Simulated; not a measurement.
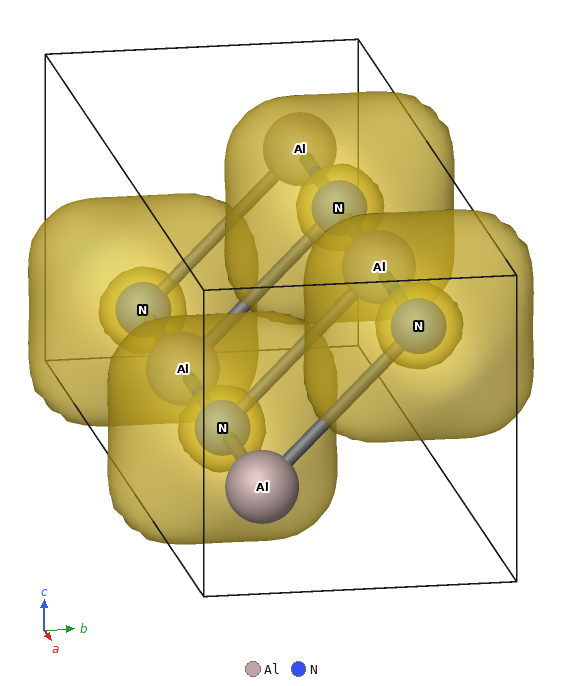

*AlN. Isosurface of the electron localisation function at 0.6 (yellow), seen slightly off an axis. Only the valence region is drawn (cores and ρ < 0.01 e/Å³ removed). Sticks mark near contacts.*

Space group Fm-3m (the run itself found Immm); a cell that goes back to a database of computed crystals (as listed there, or changed since), not necessarily the ambient phase; started from the GeS-62 prototype, which need not be the ambient phase.

Computed with DFT, r2SCAN+rVV10, plane waves, PAW.

In a PAW calculation such maps are meaningful between the atoms, not at the nuclei.

```yaml
crystal:
  lattice:
    - [8.06633, 0.00000, 0.00000]
    - [0.00000, 2.85195, 0.00000]
    - [0.00000, 0.00000, 2.85193]
  atoms:
    - { symbol: Al, position: [0.87500, 0.25000, 0.25000] }
    - { symbol: Al, position: [0.12500, 0.75000, 0.75000] }
    - { symbol: Al, position: [0.62500, 0.75000, 0.75000] }
    - { symbol: Al, position: [0.37500, 0.25000, 0.25000] }
    - { symbol: N, position: [0.62500, 0.25000, 0.25000] }
    - { symbol: N, position: [0.37500, 0.75000, 0.75000] }
    - { symbol: N, position: [0.87500, 0.75000, 0.75000] }
    - { symbol: N, position: [0.12500, 0.25000, 0.25000] }
```

> Describe the localisation domains.

The ELF exceeds this value in four regions on N in which the atom's valence shell and bonds are merged, counted in one cell of 8 atoms. Regions shared between cells count once.

Values along some short contacts:
Al–N (2.02 Å): the ELF peaks at about 0.85 in the valence shell of N, 0.8 Å from its nucleus, and is about 0.80 at the midpoint.

> Does the calculation give a band gap?

It is gapped, with a Kohn–Sham gap of 5.5 eV on the k-point mesh (the band edges may lie off the mesh, which would make the gap smaller).

The r2SCAN+rVV10 relaxation behind this (8 atoms in its input) took 31 s of wall time on 2 threads of AMD EPYC 7R13 (Zen 3), with a peak memory of 0.79 GiB. Command: `dft run input.yaml --threads 2 --pin off --max-ram 18432MiB --backend cpu --events-out ev --progress --plain --runs-dir out`. The host was shared, and the program was a development build.
